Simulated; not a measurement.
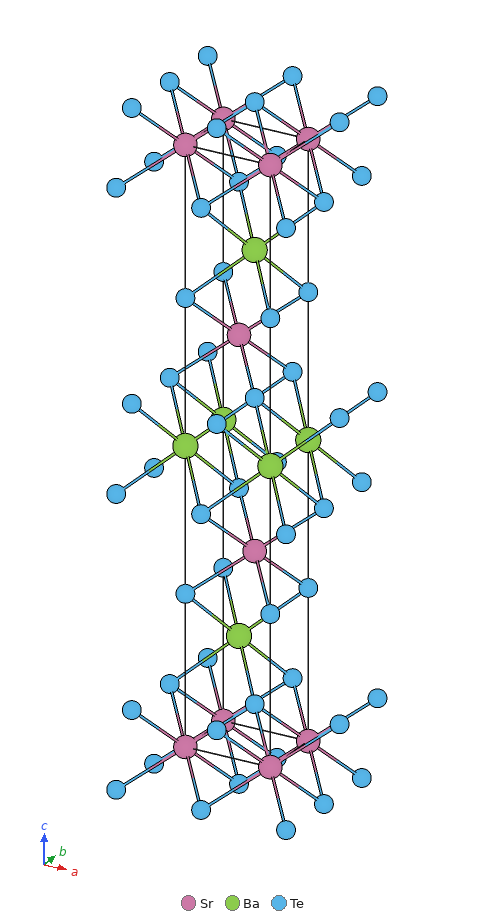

Crystal structure, ball-and-stick style, seen slightly off an axis. Atoms at the boundary of the conventional unit cell (the box) are drawn once for each face, edge or corner they touch. Some atoms of the next cells are drawn as well.

BaSrTe2, α-NaFeO₂ type, space group R-3m (No. 166), a = 4.838 Å, b = 4.838 Å, c = 23.718 Å, α = 90.00°, β = 90.00°, γ = 120.00°. The structure comes from a structure type filled with these elements by a generator (whether the compound takes this form wasn't checked). The cell was then strained or its atoms displaced on purpose. It went into a calculation with the program.

This one geometry was computed with an electronic-structure code (DFT, plane waves, PAW) at three levels of theory: PBE, r2SCAN and HSE06. It was relaxed with r2SCAN and then strained.

Q: How does the band gap change with the level of theory?

A: PBE: a gap of 1.62 eV, indirect; r2SCAN: a gap of 1.99 eV, indirect; HSE06: a gap of 2.32 eV, indirect.

Q: Collect the results in a table.

A:
| level | cutoff (eV) | k-mesh of the run's cell | gap (eV) | pressure (GPa) |
| --- | --- | --- | --- | --- |
| PBE | 420 | 6×6×6 | 1.62 | 0.7 |
| r2SCAN | 500 | 6×6×6 | 1.99 | 0.6 |
| HSE06 | 420 | 4×4×4 | 2.32 | 0.4 |

Gaps are taken on the k-mesh or band path of each run.

Wall times with 4 atoms in the input: PBE single point, 3.3 s; r2SCAN single point, 7.6 s; HSE06 single point, 2 min. They ran on 4 threads (processor not recorded). The times give a sense of scale, and aren't a controlled comparison. The program was a development build.
